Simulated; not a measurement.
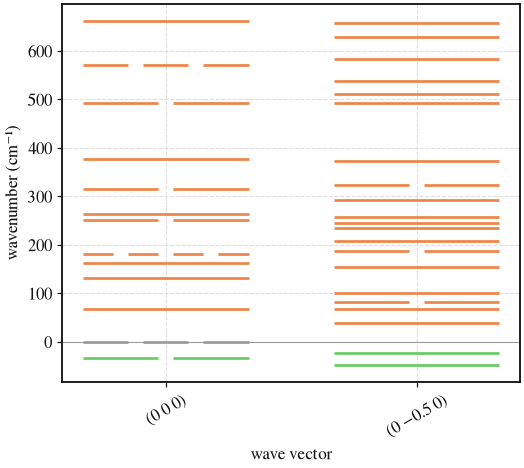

Figure. Phonon frequencies at several wave vectors (in fractions of the reciprocal vectors of the given cell) for LiTaF₆, space group P-6 (No. 174) (cell built by us, not taken from a database). Imaginary frequencies are drawn as negative.

Four modes are imaginary at (0 0 0) and (0 −0.5 0), the softest at 47.2i cm⁻¹, so the structure is dynamically unstable. The highest mode among the wave vectors computed lies at 661.1 cm⁻¹, at (0 0 0) (at the zone centre itself the field of polar modes is left out).

Computed with an electronic-structure code: harmonic phonon frequencies at the irreducible points of a q mesh with atoms at rest in the given cell, q in fractions of the reciprocal cell vectors, no long-range term at q = 0, imaginary frequencies are negative, the first points where there are many; plane waves with PAW datasets. Level: PBE, no spin polarisation.

- wave cutoff: 420 eV
- k mesh: 6×6×6
- occupations: fixed
- pressure: 0 GPa
- phonon method: linear response
- q mesh: 2×2×1

The given structure:
```
CELL_PARAMETERS angstrom
5.05902 0.00000 0.00000
-2.52951 4.38124 0.00000
0.00000 0.00000 5.17602
ATOMIC_POSITIONS crystal
Li 0.33333 0.66667 0.50000
Ta 0.66667 0.33333 0.00000
F 0.98317 0.38185 0.23491
F 0.61815 0.60131 0.23491
F 0.39869 0.01683 0.23491
F 0.98317 0.38185 0.76509
F 0.61815 0.60131 0.76509
F 0.39869 0.01683 0.76509
```

Note: vibrations at or below zero.

Cost: the PBE phonon run behind this took 23 min on one thread of Arm Neoverse V1, with a peak memory of 1.8 GiB. Launch command: `dft run input.yaml --threads 1 --pin off --max-ram 2560MiB --backend cpu --events-out ev --progress --plain --runs-dir out`. The host was shared, so the time is rough. The program was a development build.
